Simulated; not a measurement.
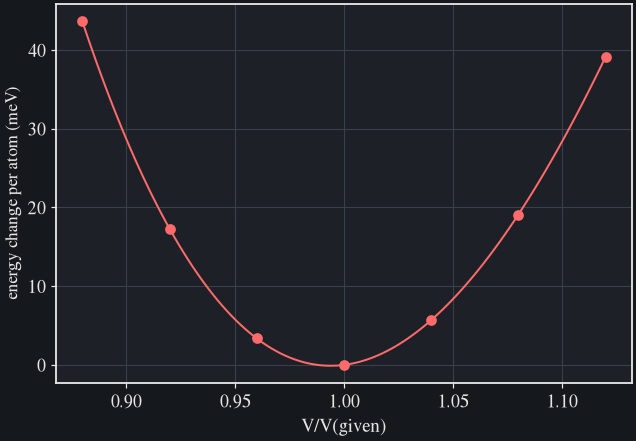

Plotted: energy change per atom against V/V(given).

How it was computed, with an electronic-structure code: plane-wave DFT, scalar-relativistic PAW made under PBE with cores redone for the functional, no dispersion; the given relaxed cell is scaled uniformly, energy at zero smearing counts from the unscaled cell, pressure at the given Fermi-Dirac smearing is positive in compression. Level: PBE, no spin polarisation.

For which of these solids was it computed?
A. Lu, Fd-3m (No. 227), 50.7 Å³/atom
B. Co, P6_3/mmc (No. 194), 10.4 Å³/atom
C. Sc, Pm-3m (No. 221), 26.3 Å³/atom

Answer. C, Sc: energy change per atom from 0.00 meV to 43.63 meV, V0 26.13 Å³/atom, B0 35 GPa. The others give: Lu, energy change per atom from 0.00 meV to 27.96 meV, V0 50.4 Å³/atom, B0 12.3 GPa; Co, energy change per atom from 0 meV to 142 meV, V0 10.31 Å³/atom, B0 255 GPa.

For Co, limits of the calculation: held non-magnetic: a magnetic state may lie lower.

Run times: 21 timed runs behind this (PBE equation of state) took 2 to 20 s of wall time each (median 7.8 s), on one thread of Intel Xeon Platinum 8259CL (Skylake/Cascade Lake). The hosts were shared, and the program was a development build.
